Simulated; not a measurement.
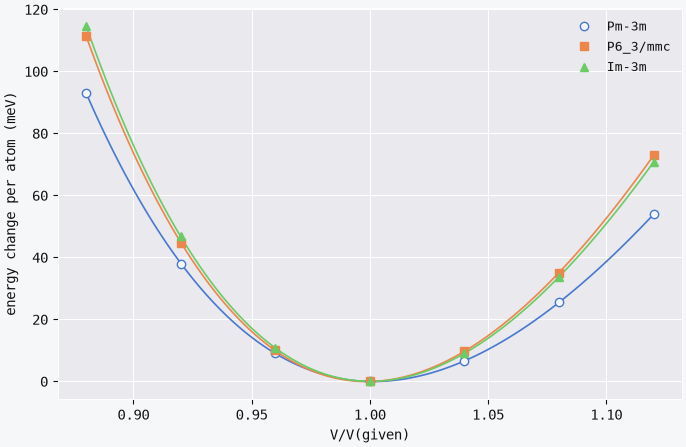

Plotted: energy change per atom against V/V(given), with one curve for each structure, for Ni. Each energy curve has its own zero, so the curves don't rank the structures.

How it was computed, with an electronic-structure code: plane-wave DFT, scalar-relativistic PAW made under PBE with cores redone for the functional, no dispersion; the given relaxed cell is scaled uniformly, energy at zero smearing counts from the unscaled cell, pressure at the given Fermi-Dirac smearing is positive in compression. Level: RPBE, spin-polarised.

| setting | value |
| --- | --- |
| wave cutoff | 420 eV |
| smearing width | 0.05 eV |

Settings that differ: Pm-3m: k mesh 15×15×15; P6_3/mmc: k mesh 16×16×9; Im-3m: k mesh 18×18×18; V(given) differs: Pm-3m 13.06 Å³/atom, P6_3/mmc 11.26 Å³/atom, Im-3m 11.31 Å³/atom.

Give the values behind the plot as a table.

Pm-3m:
| V/V(given) | energy change per atom (meV) |
| --- | --- |
| 0.88 | 93.03 |
| 0.92 | 38.00 |
| 0.96 | 9.16 |
| 1.00 | 0.00 |
| 1.04 | 6.59 |
| 1.08 | 25.47 |
| 1.12 | 53.94 |

P6_3/mmc:
| V/V(given) | energy change per atom (meV) |
| --- | --- |
| 0.88 | 111 |
| 0.92 | 45 |
| 0.96 | 10 |
| 1.00 | 0 |
| 1.04 | 10 |
| 1.08 | 35 |
| 1.12 | 73 |

Im-3m:
| V/V(given) | energy change per atom (meV) |
| --- | --- |
| 0.88 | 115 |
| 0.92 | 47 |
| 0.96 | 11 |
| 1.00 | 0 |
| 1.04 | 9 |
| 1.08 | 34 |
| 1.12 | 71 |

Limits of the calculation: search for a lower magnetic state is off.

Cost: 21 timed runs behind this (RPBE equation of state) needed 2.4 to 9.2 s of wall time each (median 3.7 s), on 2 threads of Arm Neoverse V2 (where recorded). Some hosts were shared with other jobs. The program was a development build.
